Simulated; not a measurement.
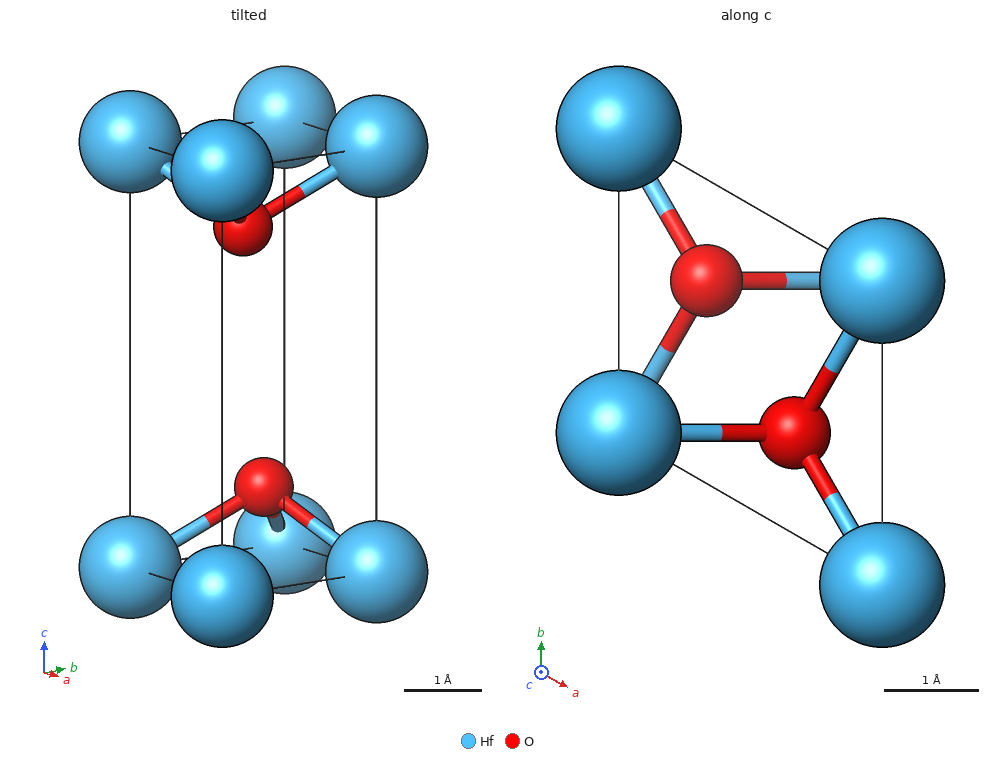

Drawn in the ball-and-stick manner and seen slightly off an axis and along the c axis. The parallelepiped is the conventional unit cell.

HfO2, cadmium iodide (CdI₂, 1T) type, space group P-3m1 (No. 164), a = 3.252 Å, b = 3.252 Å, c = 5.602 Å, α = 90.00°, β = 90.00°, γ = 120.00°. The structure comes from a structure type filled with these elements by a generator (whether the compound takes this form wasn't checked). Earlier steps of the study may have refined or changed the cell and positions. It went into a calculation with the program.

This one geometry was computed with an electronic-structure code (DFT, plane waves, PAW) at six levels of theory: LDA, PBE, PBE with spin-orbit coupling, r2SCAN, PBEsol and HSE06.

Question: Which level gives the highest pressure at this volume, and what does that say about its equilibrium volume?

Answer: Highest: PBE (0.0 GPa) and PBE with spin-orbit coupling (-0.2 GPa), which points to the largest equilibrium volume. Lowest, with the smallest volume: LDA (-8.1 GPa). Levels within 0.5 GPa of each other can't be told apart.

Question: How does the band gap change with the level of theory?

Answer: LDA: a gap of 4.60 eV on the k-mesh; PBEsol: a gap of 4.69 eV on the k-mesh; PBE with spin-orbit coupling: a gap of 4.75 eV on the k-mesh; PBE: a gap of 4.76 eV, indirect; r2SCAN: a gap of 5.28 eV on the k-mesh; HSE06: a gap of 6.41 eV on the k-mesh.

Question: Collect the results in a table.

Answer:
| level | cutoff (eV) | k-mesh of the run's cell | gap (eV) | pressure (GPa) |
| --- | --- | --- | --- | --- |
| LDA | 420 | 12×12×6 | 4.60 | -8.1 |
| PBE | 420 | 12×12×6 | 4.76 | 0.0 |
| PBE with spin-orbit coupling | 420 | 12×12×6 | 4.75 | -0.2 |
| r2SCAN | 500 | 12×12×6 | 5.28 | -3.4 |
| PBEsol | 420 | 12×12×6 | 4.69 | -4.2 |
| HSE06 | 420 | 6×6×4 | 6.41 | -3.4 |

Gaps are taken on the k-mesh, the band path or extra points of each run.

Wall-clock times with 3 atoms in the input: LDA single point, 3.8 s; PBEsol single point, 4.1 s; r2SCAN single point, 12 s; PBE single point, 24 s; HSE06 single point, 34 s; PBE single point with spin-orbit coupling, 35 s. They ran on 2 threads of Arm Neoverse V2. Launch command: `dft run input.yaml --threads 2 --pin off --max-ram 2662MiB --backend cpu --events-out ev --progress --plain --runs-dir out`. This isn't a like-for-like benchmark. The hosts were shared with other jobs. The program was a development build.
